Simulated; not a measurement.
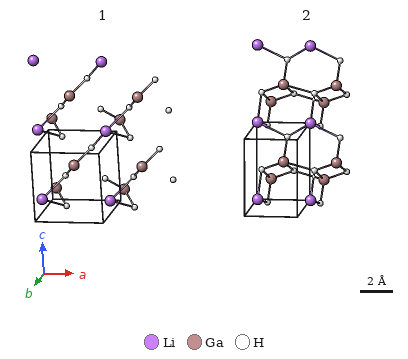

Two geometries of solid LiGaH$_{4}$ (built on the BaSrI4-166 type type), drawn at one scale. One is the start of a relaxation, the other its converged end. A ball-and-stick model of the cell of the calculation, reduced to other axes, repeated 2 × 1 × 2 with one cell outlined, seen from a free direction. Lengths and directions refer to the drawn axes.

Level of theory: DFT, PBEsol, plane waves, PAW. Set-up: plane-wave cutoff 420 eV; k-point mesh 6 × 6 × 6; occupations fermi dirac; smearing width 0.05 eV; no spin polarisation; cell and atoms relaxed; force threshold 0.01 eV/Å; at most 120 steps.

Which of the two is the end point?

Structure 1 is the relaxed one. Case: shaken. After 17 accepted moves (20 points after the start) the energy has fallen by 250 meV per atom. Largest force component: 0.72 eV/Å at the start, 0.00027 eV/Å at the end. Pressure: −0.18 GPa at the start and 0.00 GPa at the end. The SCF was repeated 3 times at an unchanged geometry on a basis and grid sized afresh for the cell, which shifted the energy by 12.4 meV per atom at most. The Li atom moves most relative to the cell: 0.77 Å along −a. Largest moves by element: Li 0.77 Å, Ga 0.74 Å, H 0.59 Å. The drawn cell changes as follows: a 3.511 → 4.523 Å (+28.8 %), b 3.522 → 4.309 Å (+22.4 %), c 4.879 → 4.524 Å (−7.3 %), α 110.9° → 121.7°, γ 119.5° → 121.7°; the volume changes by +23.5 %. Among the contacts that change: Ga–H 2.053 → 3.831 Å, H–Li 2.072 → 3.575 Å, H–Li 2.095 → 3.575 Å, Ga–H 2.053 → 2.730 Å. Among the angles between lasting bonds that change: H–Ga–H 179.3° → 109.5°. The space group (tolerance 0.01 Å) goes from P1 (No. 1) to I-42m (No. 121).

The PBEsol relaxation behind this (6 atoms in its input) took 2.6 min (wall time) on 2 threads of AMD EPYC 7R43 (Zen 3), with a peak memory of 0.51 GiB. Launch command: `dft run input.yaml --threads 2 --pin off --max-ram 2211MiB --backend cpu --events-out ev --progress --plain --runs-dir out`. The host was shared with other jobs. The program was a development build.
